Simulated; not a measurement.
# Mo/AlN/Mo: conductance against the thickness of the layer, part 4 of 7

Aim: the conductance of Mo/AlN/Mo junctions as the barrier thickens. Both electrodes are Mo bcc(001); the barrier is AlN zinc blende(001) (N and N faces). In the first transport cell, after relaxation, the nearest pair of electrode and barrier is Mo–N at 2.11 Å, at a slant, at the lower face and Mo–N at 2.16 Å, at a slant, at the upper one. All share a net of side 3.15 Å, which strains the lower electrode by +0.0 % and the barrier by +1.2 %, against typed lattice constants near PBE's. The first steps treat the bulk electrodes alone.

PBE DFT, plane waves, PAW files (the session's first sound run).

So far, transmission at the energy nearest the Fermi level, one spin: step 4 (T(E) of the junction) 7.8e-4. Also channels at the energy nearest the Fermi level, one spin: step 4 1.62.

## (5) Conductance, atomic planes in the barrier 5, gap between the electrodes 7.3 Å

Level of this step: PBE DFT, plane waves, PAW files; ballistic transmission by layer matching between semi-infinite leads.

System of this step: Mo/AlN/Mo. The cell holds 27 atoms: 22 Mo, 3 N and 2 Al. Its edges and angles: a = 3.150 Å, b = 3.150 Å, c = 53.016 Å, α = 90.0°, β = 90.0°, γ = 90.0°. Regions: left electrode, 11 atoms (11 Mo); barrier, 5 atoms (3 N and 2 Al); right electrode, 11 atoms (11 Mo). Vacuum lies along c.

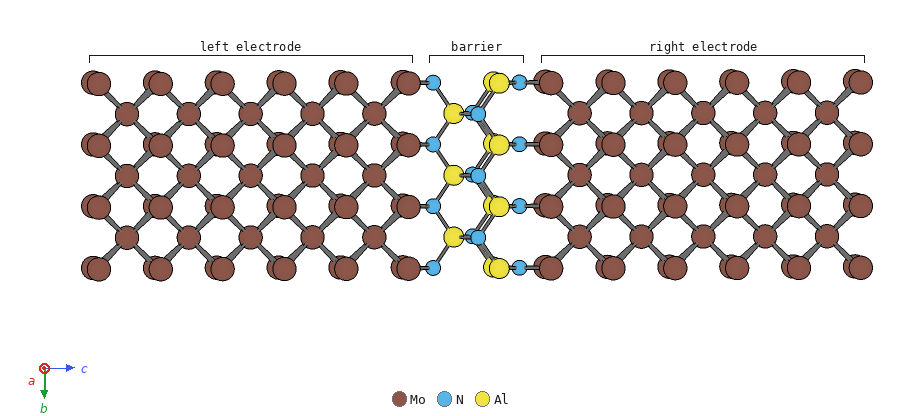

The cell of this step (molybdenum brown, nitrogen blue, aluminium yellow). 1×3×1 cells are drawn. Some periodic images of atoms are drawn too.

The conductance needs T(E) within ten thermal energies of the Fermi level, on steps under 1.5 kT, and a finer mesh (26×26), since the current can rest on few wavevectors.

Contents of input.yaml:

```yaml
crystal:
  lattice:
    - [3.15, 0.0, 0.0]
    - [0.0, 3.15, 0.0]
    - [0.0, 0.0, 53.016209663]
  atoms:
    - { symbol: Mo, position: [0.0, 0.0, 0.1320350897] }
    - { symbol: Mo, position: [0.5, 0.5, 0.1619053376] }
    - { symbol: Mo, position: [0.0, 0.0, 0.1917755854] }
    - { symbol: Mo, position: [0.5, 0.5, 0.2216458333] }
    - { symbol: Mo, position: [0.0, 0.0, 0.2515160811] }
    - { symbol: Mo, position: [0.5, 0.5, 0.281386329] }
    - { symbol: Mo, position: [0.0, 0.0, 0.3112565769] }
    - { symbol: Mo, position: [0.5, 0.5, 0.3411268247] }
    - { symbol: Mo, position: [0.0, 0.0, 0.3709970726] }
    - { symbol: Mo, position: [0.5, 0.5, 0.4008673204] }
    - { symbol: Mo, position: [0.0, 0.0, 0.4311573469] }
    - { symbol: "N", position: [0.5, 0.0, 0.4576129508] }
    - { symbol: Al, position: [0.5, 0.5, 0.4775866128] }
    - { symbol: "N", position: [0.0, 0.5, 0.4984158167] }
    - { symbol: Al, position: [0.0, 0.0, 0.5187514939] }
    - { symbol: "N", position: [0.5, 0.0, 0.5410411034] }
    - { symbol: Mo, position: [0.0, 0.0, 0.5688394975] }
    - { symbol: Mo, position: [0.5, 0.5, 0.5991326796] }
    - { symbol: Mo, position: [0.0, 0.0, 0.6290029274] }
    - { symbol: Mo, position: [0.5, 0.5, 0.6588731753] }
    - { symbol: Mo, position: [0.0, 0.0, 0.6887434231] }
    - { symbol: Mo, position: [0.5, 0.5, 0.718613671] }
    - { symbol: Mo, position: [0.0, 0.0, 0.7484839189] }
    - { symbol: Mo, position: [0.5, 0.5, 0.7783541667] }
    - { symbol: Mo, position: [0.0, 0.0, 0.8082244146] }
    - { symbol: Mo, position: [0.5, 0.5, 0.8380946624] }
    - { symbol: Mo, position: [0.0, 0.0, 0.8679649103] }
kpoints:
  mp_grid: { grid: [8, 8, 1] }
scf:
  occupations: { method: fermi_dirac, width: 0.1 }
  max_iter: 150
hamiltonian:
  xc: pbe
output:
  transmission:
    kmesh: [26, 26]
    e_range: [-0.26, 0.27]
    de: 0.0375
    leads: [[4, 5], [21, 22]]
```

On the command line:

```sh
> dft run input.yaml --threads 4 --pin off --max-ram 12288MiB --backend cpu --events-out ev --progress --plain --runs-dir out
```

Numbers of over 12 decimals in the logs are rounded to 6 here.

The program printed:

```text
[...]
Crystal: 27 atoms, lattice volume = 526.053 Å³
Basis set: ecut = 420 eV, 10345 PW (Γ)
Bands: 198, of which v1, the nominal top of the filled ones, is band 165 counted from 1 (164 counted from 0)
Symmetry: 4 space group operations
[...]
k-points: 25 of 64
[...]
SCF iter   1: F=—  HF=-111259.391451 eV  |F-HF|=—  |Δ(HF+E_count)|=         —  Δρ=1.31e-2  dr2=5.15e1  ethr=1.77e-3  ⟨swp⟩=8.4  Hψ=21710  notcnv=0
[...]
SCF iter  10: F=-111258.977310 eV  HF=-111258.977310 eV  |F-HF|=6.93e-9  |Δ(HF+E_count)|=   1.28e-8  Δρ=1.09e-6  dr2=1.41e-8  ethr=3.04e-11  ⟨swp⟩=7.7  Hψ=12156  notcnv=0
SCF 1 converged in 10 iterations: F = -111258.977310 eV  dr2 = 1.41e-8
[...]
transmission: 980 of 9800 steps passed
transmission: 1960 of 9800 steps passed
[...]
transmission: 9800 of 9800 steps passed
SCF converged after 10 iterations
Free energy (F): -111258.977310 eV
[...]
Internal energy: -111258.383802 eV  (E = F + TS)
E sigma→0 (E₀):  -111258.680556 eV
Entropy (-TS):   -0.593508 eV (-21.982 meV/atom)
Fermi energy:    13.630112 eV
[...]
--- Band table (eV; the first three rows and the last of 25) ---
  k-point 0: bands = [... 161 lower, 13.0630, 13.0741, 13.3743, 13.4354, 13.4808, 13.5297, 13.5341, 13.5434, ... 29 higher]
  k-point 1: bands = [... 161 lower, 13.4693, 13.4851, 13.4856, 13.4873, 13.5233, 13.6081, 13.6559, 13.6782, ... 29 higher]
  k-point 2: bands = [... 161 lower, 13.2793, 13.4922, 13.5003, 13.5652, 13.6542, 14.0147, 14.0163, 14.0175, ... 29 higher]
  k-point 24: bands = [... 161 lower, 14.7237, 15.2125, 15.2147, 15.2814, 15.4251, 15.4307, 15.4397, 15.4419, ... 29 higher]
--- Transmission ---
  basis      : 89 plane waves across, 50 finite elements along
  points     : 196, standing for a mesh of 26 x 26
  filling    : by the input's occupations and mesh, since the crystals that have channels conduct as metals do. If one of these is a semiconductor, that mesh has misplaced its level
[...]
filled         : 20.5 meV under the level at which it is neutral
    channels       : 1.606509e0 a spin
    conductance    : 1.2488e15 S/m² at 300 K; may be off by some 0.0 % by where its bands' edges are placed, 4.5 % from the k-mesh, 0.1 % from the distance to neutral
    slowest decay  : 0.0099 /Å at (0.2308, 0.1923)
[...]
filled         : 31.4 meV under the level at which it is neutral
    channels       : 1.612426e0 a spin
[...]
slowest decay  : 0.0651 /Å at (0.4615, 0.1923)
  junction   : crystal 0 to crystal 1, 14.82 to 38.00 Å
    transmission   : 5.251743e-2 a spin
    conductance    : 4.0717e13 S/m² at 300 K (3.2281e13 on every other point, 4.0566e13 on every other energy)
    error estimate : 0.4 % from the energy spacing and 3.1 % from band edges of the leads and from resonances (wavevectors taken as independent; lower de), 35.2 % from the k-mesh, 56.6 % from the steps of its leads' Hamiltonians or their offsets (lay more layers), 1.6 % from the distance to neutral
    resistance     : 2.3758e-2 Ω µm² beyond half of each lead's own
```

Run time: 9.7 min. Hardware: 4 threads of Arm Neoverse V1, shared host; peak memory 3.2 GiB.

This step gave:

```yaml
free_energy: -111258.9773 eV
fermi_energy: 13.63 eV
transmission_at_the_energy_nearest_the_fermi_level_one_spin: 0.05252
channels_at_the_energy_nearest_the_fermi_level_one_spin: 1.607
channels_of_the_upper_lead: 1.612
ballistic_conductance_of_the_lower_lead: 1.25e15 S/m²
potential_step_in_the_upper_lead: 24 meV
ballistic_conductance_of_the_upper_lead: 1.25e15 S/m²
junction_conductance: 4.07e13 S/m²
error_estimates_by_source_in_the_log_s_order: 0.4, 3.1, 35.2, 56.6, 1.6 %
added_resistance_times_area: 0.02376 Ω um²
```

One spin. Table of transmission, zone mean by energy, zero at the Fermi level:

```tsv
energy (eV)	transmission, zone mean
-0.260	0.0304
-0.223	0.0349
-0.185	0.0405
-0.147	0.0482
-0.110	0.0481
-0.072	0.0520
-0.035	0.0495
0.003	0.0525
0.040	0.0536
0.077	0.0561
0.115	0.0531
0.152	0.0498
0.190	0.0470
0.228	0.0469
0.265	0.0408
```

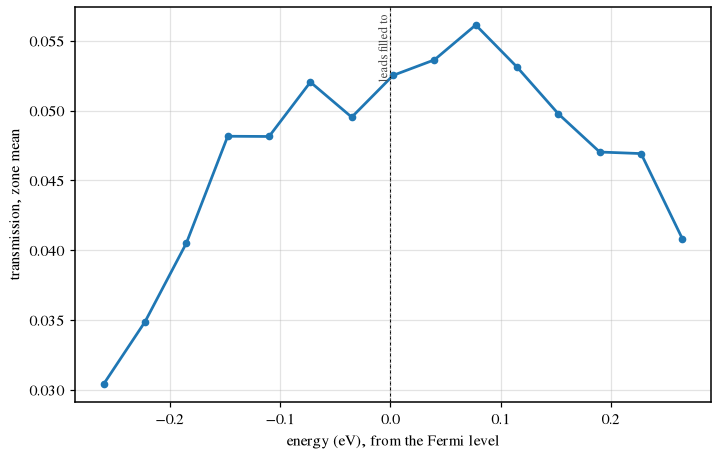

Transmission, zone mean against energy.

One spin. Table of open channels, zone mean by energy, zero at the Fermi level:

```tsv
energy (eV)	lower lead	upper lead
-0.260	1.52	1.49
-0.223	1.56	1.52
-0.185	1.58	1.58
-0.147	1.61	1.58
-0.110	1.60	1.60
-0.072	1.61	1.59
-0.035	1.59	1.59
0.003	1.61	1.61
0.040	1.58	1.58
0.077	1.56	1.55
0.115	1.66	1.66
0.152	1.72	1.70
0.190	1.84	1.81
0.228	1.87	1.86
0.265	2.01	1.90
```

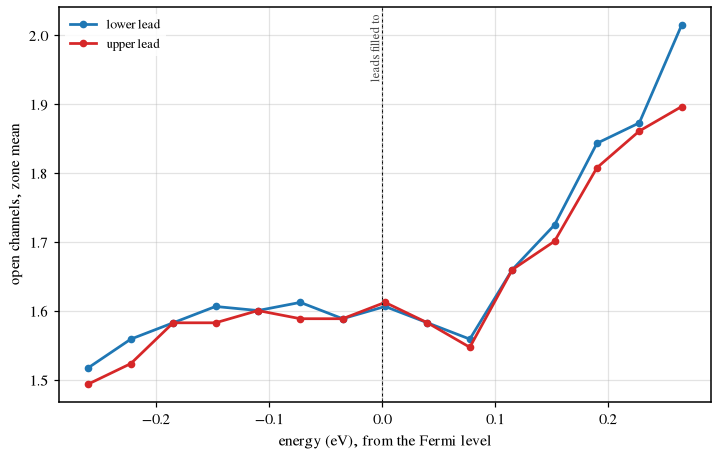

Open channels, zone mean against energy.

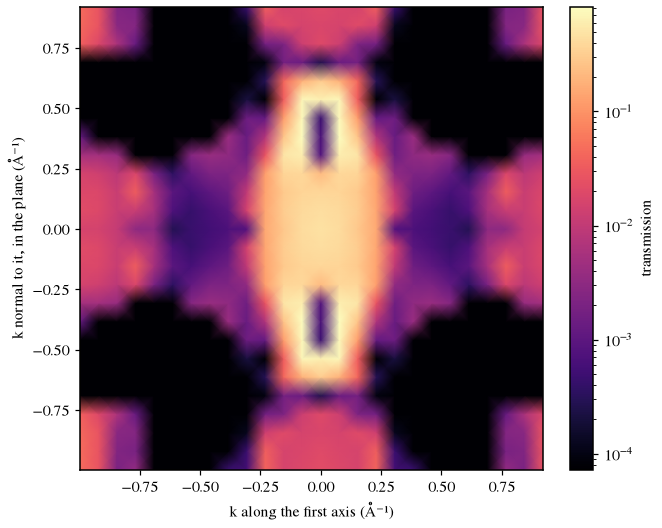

Transmission over k1 and k2. At 0.0025 eV from the Fermi level; zeros and values more than six decades under the largest are shown at that floor.

G = 4.1e13 S/m² (1/G = 0.0246 Ω µm²). The largest error estimate is 57 %, from the leads' potential steps. In the worse lead the potential repeats within 55 meV, which the program flags as too much for a lead, so G carries that doubt. By hand, Landauer's formula with T at one energy: G = (e²/h) ΣT / A = 3.874e-5 S × 0.105 / 9.922 Å² = 4.1e13 S/m², with T summed over both spins. The printed value averages T over the Fermi window and is 0.99 times this.

## (6) Conductance, atomic planes in the barrier 7, gap between the electrodes 9.48 Å

System of this step: Mo/AlN/Mo. The cell holds 29 atoms: 22 Mo, 4 N and 3 Al. Cell: a = 3.150 Å, b = 3.150 Å, c = 55.193 Å, α = 90.0°, β = 90.0°, γ = 90.0°. Regions: left electrode, 11 atoms (11 Mo); barrier, 7 atoms (4 N and 3 Al); right electrode, 11 atoms (11 Mo). Vacuum lies along c.

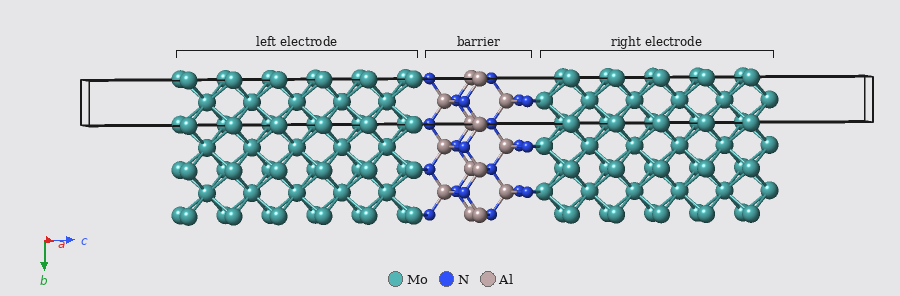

The cell of this step (molybdenum teal, nitrogen blue, aluminium light grey). 1×3×1 cells are drawn. Some periodic images of atoms are drawn too.

Barrier layers are added or taken out in the middle, and the relaxed faces stay.

Contents of input.yaml:

```yaml
crystal:
  lattice:
    - [3.15, 0.0, 0.0]
    - [0.0, 3.15, 0.0]
    - [0.0, 0.0, 55.1932098943]
  atoms:
    - { symbol: Mo, position: [0.0, 0.0, 0.1268271951] }
    - { symbol: Mo, position: [0.5, 0.5, 0.155519263] }
    - { symbol: Mo, position: [0.0, 0.0, 0.1842113308] }
    - { symbol: Mo, position: [0.5, 0.5, 0.2129033986] }
    - { symbol: Mo, position: [0.0, 0.0, 0.2415954665] }
    - { symbol: Mo, position: [0.5, 0.5, 0.2702875343] }
    - { symbol: Mo, position: [0.0, 0.0, 0.2989796022] }
    - { symbol: Mo, position: [0.5, 0.5, 0.32767167] }
    - { symbol: Mo, position: [0.0, 0.0, 0.3563637379] }
    - { symbol: Mo, position: [0.5, 0.5, 0.3850558057] }
    - { symbol: Mo, position: [0.0, 0.0, 0.4141510947] }
    - { symbol: "N", position: [0.5, 0.0, 0.4395632033] }
    - { symbol: Al, position: [0.5, 0.5, 0.4587490389] }
    - { symbol: "N", position: [0.0, 0.5, 0.4787566711] }
    - { symbol: Al, position: [0.0, 0.0, 0.4983026216] }
    - { symbol: "N", position: [0.5, 0.0, 0.518187866] }
    - { symbol: Al, position: [0.5, 0.5, 0.5377335048] }
    - { symbol: "N", position: [0.0, 0.5, 0.5591439394] }
    - { symbol: Mo, position: [0.5, 0.5, 0.5858458741] }
    - { symbol: Mo, position: [0.0, 0.0, 0.6149441943] }
    - { symbol: Mo, position: [0.5, 0.5, 0.6436362621] }
    - { symbol: Mo, position: [0.0, 0.0, 0.67232833] }
    - { symbol: Mo, position: [0.5, 0.5, 0.7010203978] }
    - { symbol: Mo, position: [0.0, 0.0, 0.7297124657] }
    - { symbol: Mo, position: [0.5, 0.5, 0.7584045335] }
    - { symbol: Mo, position: [0.0, 0.0, 0.7870966014] }
    - { symbol: Mo, position: [0.5, 0.5, 0.8157886692] }
    - { symbol: Mo, position: [0.0, 0.0, 0.844480737] }
    - { symbol: Mo, position: [0.5, 0.5, 0.8731728049] }
kpoints:
  mp_grid: { grid: [8, 8, 1] }
scf:
  occupations: { method: fermi_dirac, width: 0.1 }
  max_iter: 150
hamiltonian:
  xc: pbe
output:
  transmission:
    kmesh: [26, 26]
    e_range: [-0.26, 0.27]
    de: 0.0375
    leads: [[4, 5], [23, 24]]
```

The program printed:

```text
[...]
Crystal: 29 atoms, lattice volume = 547.655 Å³
Basis set: ecut = 420 eV, 10769 PW (Γ)
Bands: 203, of which v1, the nominal top of the filled ones, is band 169 counted from 1 (168 counted from 0)
Symmetry: 4 space group operations
[...]
k-points: 25 of 64
[...]
SCF iter   1: F=—  HF=-112183.615802 eV  |F-HF|=—  |Δ(HF+E_count)|=         —  Δρ=1.32e-2  dr2=5.94e1  ethr=1.77e-3  ⟨swp⟩=8.4  Hψ=22273  notcnv=0
[...]
SCF iter  10: F=-112183.179991 eV  HF=-112183.179991 eV  |F-HF|=8.99e-9  |Δ(HF+E_count)|=   1.38e-8  Δρ=1.09e-6  dr2=1.53e-8  ethr=2.97e-11  ⟨swp⟩=7.7  Hψ=12701  notcnv=0
SCF 1 converged in 10 iterations: F = -112183.179991 eV  dr2 = 1.53e-8
[...]
transmission: 961 of 9604 steps passed
transmission: 1921 of 9604 steps passed
[...]
transmission: 9604 of 9604 steps passed
SCF converged after 10 iterations
Free energy (F): -112183.179991 eV
[...]
Internal energy: -112182.586045 eV  (E = F + TS)
E sigma→0 (E₀):  -112182.883018 eV
Entropy (-TS):   -0.593946 eV (-20.481 meV/atom)
Fermi energy:    13.432511 eV
[...]
--- Band table (eV; the first three rows and the last of 25) ---
  k-point 0: bands = [... 165 lower, 12.8659, 12.9162, 13.1295, 13.2389, 13.2826, 13.3322, 13.3366, 13.3462, ... 30 higher]
  k-point 1: bands = [... 165 lower, 13.2717, 13.2821, 13.2879, 13.2897, 13.2967, 13.4105, 13.4590, 13.4878, ... 30 higher]
  k-point 2: bands = [... 165 lower, 13.0820, 13.3025, 13.3390, 13.3686, 13.4217, 13.8175, 13.8187, 13.8200, ... 30 higher]
  k-point 24: bands = [... 165 lower, 14.5209, 15.0149, 15.0170, 15.0485, 15.1978, 15.2276, 15.2332, 15.2422, ... 30 higher]
--- Transmission ---
  basis      : 89 plane waves across, 49 finite elements along
  points     : 196, standing for a mesh of 26 x 26
[...]
filled         : 20.4 meV under the level at which it is neutral
    channels       : 1.606509e0 a spin
[...]
slowest decay  : 0.0099 /Å at (0.2308, 0.1923)
[...]
filled         : 31.5 meV under the level at which it is neutral
    channels       : 1.612426e0 a spin
[...]
slowest decay  : 0.0651 /Å at (0.4615, 0.1923)
  junction   : crystal 0 to crystal 1, 14.82 to 40.18 Å
    transmission   : 3.406477e-3 a spin
[...]
resistance     : 3.7997e-1 Ω µm² beyond half of each lead's own
```

Elapsed: 11 min, on 4 threads; peak memory 3.4 GiB; 31 min of CPU time.

Numbers from this step:

- free energy: -112183.1800 eV
- Fermi energy: 13.43 eV
- transmission at the energy nearest the Fermi level, one spin: 0.003406
- potential step in the upper lead: 24.1 meV
- junction conductance: 2.63e12 S/m²
- error estimates by source, in the log's order: 3.1, 1.6, 61.1, 106, 8.8 %
- added resistance times area: 0.3800 Ω um²

One spin. Table of transmission, zone mean by energy, zero at the Fermi level:

```tsv
energy (eV)	transmission, zone mean
-0.260	0.00199
-0.223	0.00219
-0.185	0.00231
-0.147	0.00250
-0.110	0.00268
-0.072	0.00334
-0.035	0.00410
0.003	0.00341
0.040	0.00260
0.077	0.00320
0.115	0.00374
0.152	0.00252
0.190	0.00251
0.228	0.00260
0.265	0.00264
```

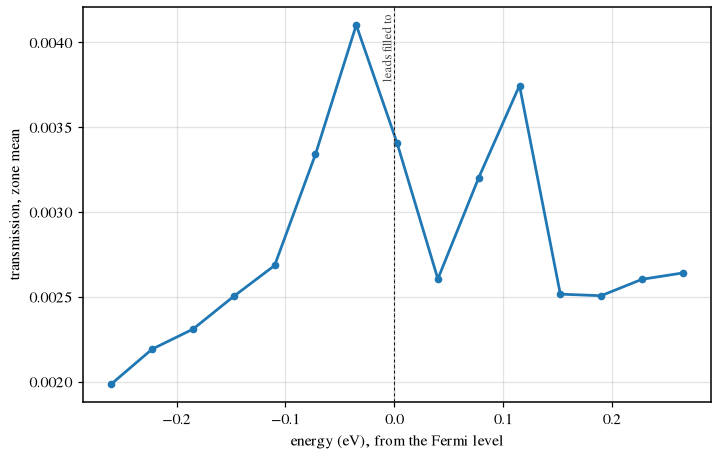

Transmission, zone mean, plotted against energy.

One spin. Open channels, zone mean against energy, zero at the Fermi level:

```tsv
energy (eV)	lower lead	upper lead
-0.260	1.52	1.49
-0.223	1.56	1.52
-0.185	1.58	1.58
-0.147	1.61	1.58
-0.110	1.60	1.60
-0.072	1.61	1.59
-0.035	1.59	1.59
0.003	1.61	1.61
0.040	1.58	1.58
0.077	1.56	1.55
0.115	1.66	1.66
0.152	1.72	1.70
0.190	1.84	1.81
0.228	1.87	1.85
0.265	2.01	1.90
```

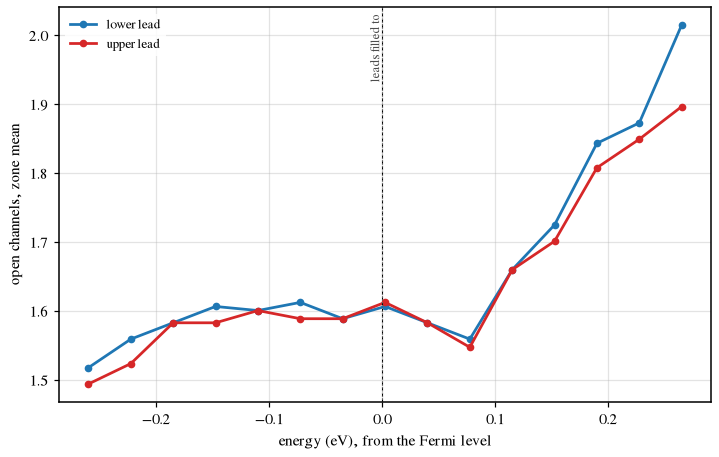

Open channels, zone mean, plotted against energy.

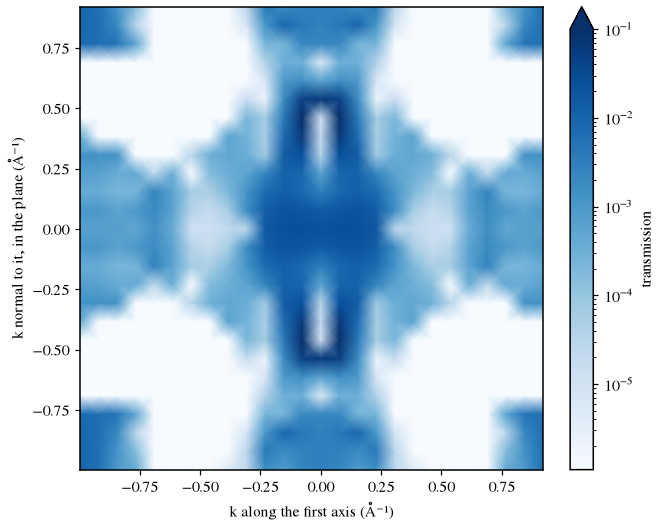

Transmission over k1 and k2. At 0.0025 eV from the Fermi level; zeros and values more than six decades under the largest are shown at that floor.

G = 2.6e12 S/m² (1/G = 0.381 Ω µm²), 0.064 times the step before of this kind. The largest error estimate is 106 %, from the leads' potential steps. In the worse lead the potential repeats within 55 meV, which the program flags as too much for a lead, so G carries that doubt.

(Continued in part 5 of 7.)

[Logs are printed without paths, hosts, clocks, repeated set-up lines and the standing remarks that a program may print on its own settings, such as how far it seeks lower states.]

[Hosts, paths, dates, database ids (printed as entryN), source tags and the programs' standing remarks are cut or masked in the printed files.]
